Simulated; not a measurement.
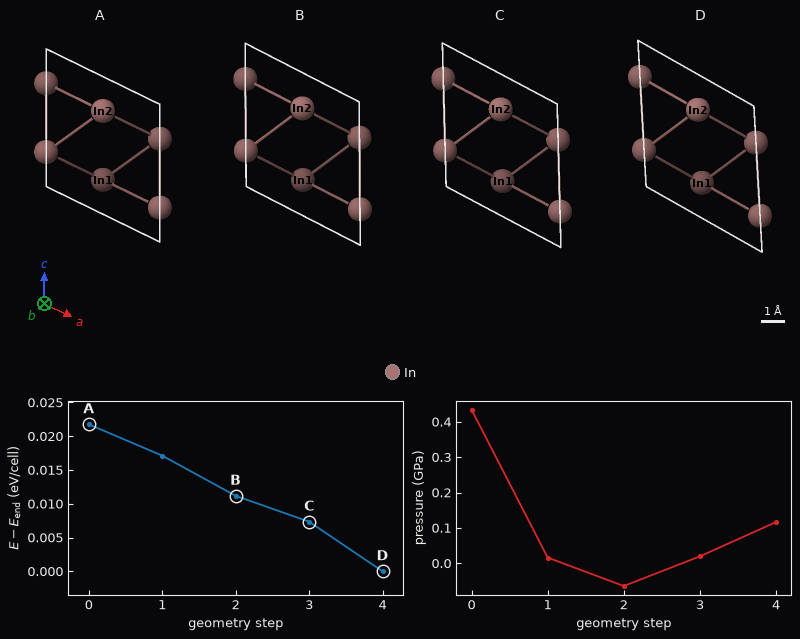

Frames of a relaxation of crystalline In (a generated structure, set up in C2/c), marked on the history of the run. The picture is a ball-and-stick view of the conventional cell (2 times the calculation's cell), seen along the b axis. Lengths and directions refer to the drawn axes.

Computed with DFT PBE, scalar-relativistic, plane waves, PAW.

The input:
```yaml
crystal:
  lattice:
    - [2.865655483, -1.7079787719, 0.0]
    - [2.865655483, 1.7079787719, 0.0]
    - [-2.7328168928, 0.0, 5.5987704945]
  atoms:
    - { symbol: In, position: [0.5900071625, 0.4099928375, 0.25] }
    - { symbol: In, position: [0.4099928375, 0.5900071625, 0.75] }
basis:
  ecutwfc: 420
kpoints:
  mp_grid: { grid: [20, 20, 10] }
hamiltonian:
  xc: pbe
scf:
  occupations: { method: gaussian, width: 0.1 }
output:
  forces: true
  stress: true
  eigenvalues: true
relax:
  adjacent_minimum: "off"
  f_tol: 0.01
  max_steps: 80
  cell: { stress_tol: 0.05 }
```

Command:
```bash
dft run input.yaml --threads 1 --pin off --max-ram 3072MiB --backend cpu --events-out ev --progress --plain --runs-dir out
```

Describe the path.

Answer. The run was cut off at its time limit before it had confirmed the relaxation, so the last structure need not be the relaxed one. After 4 geometry steps the energy has fallen by 21.8 meV per cell of the calculation. Largest force component: 0.01 eV/Å at the start, 0.0044 eV/Å at the end. Pressure: 0.43 GPa at the start and 0.12 GPa at the end. The largest moves relative to the cell, 0.27 Å, are those of In1 and In2. In1 goes along +b. Cell: a 5.731 → 6.036 Å (+5.3 %), b 3.416 → 3.264 Å (−4.5 %), c 6.230 → 6.625 Å (+6.3 %), β 116.0° → 122.8°. Volume +0.1 %. Some distances before and after: In1–In2 3.934 → 3.472 Å, In1–In1 3.416 → 3.264 Å, In1–In2 (another image) 3.175 → 3.313 Å, In1–In1 (another image) 3.336 → 3.431 Å. The space group stays C2/c (No. 15). Cost: 4.9 min on 1 thread of Intel(R) Xeon(R) Platinum 8259CL CPU @ 2.50GHz (Skylake/Cascade Lake), on a shared host, peak memory 1.1 GiB. From step 0 to 2: volume +1.0 %, energy −10.6 meV per cell of the calculation. From step 2 to 3: In atoms move most (0.08 Å), volume −0.4 %, energy −3.8 meV per cell of the calculation. From step 3 to 4: In atoms move most (0.19 Å), volume −0.5 %, energy −7.3 meV per cell of the calculation.

```tsv
step	E − E(0), meV/atom	largest force component, eV/Å	pressure, GPa	volume, Å³/atom
0	0.00	0.0102	0.43	27.403
1	-2.32	0.0029	0.02	27.684
2	-5.29	0.0069	-0.06	27.676
3	-7.21	0.0131	0.02	27.568
4	-10.88	0.0044	0.12	27.439
```
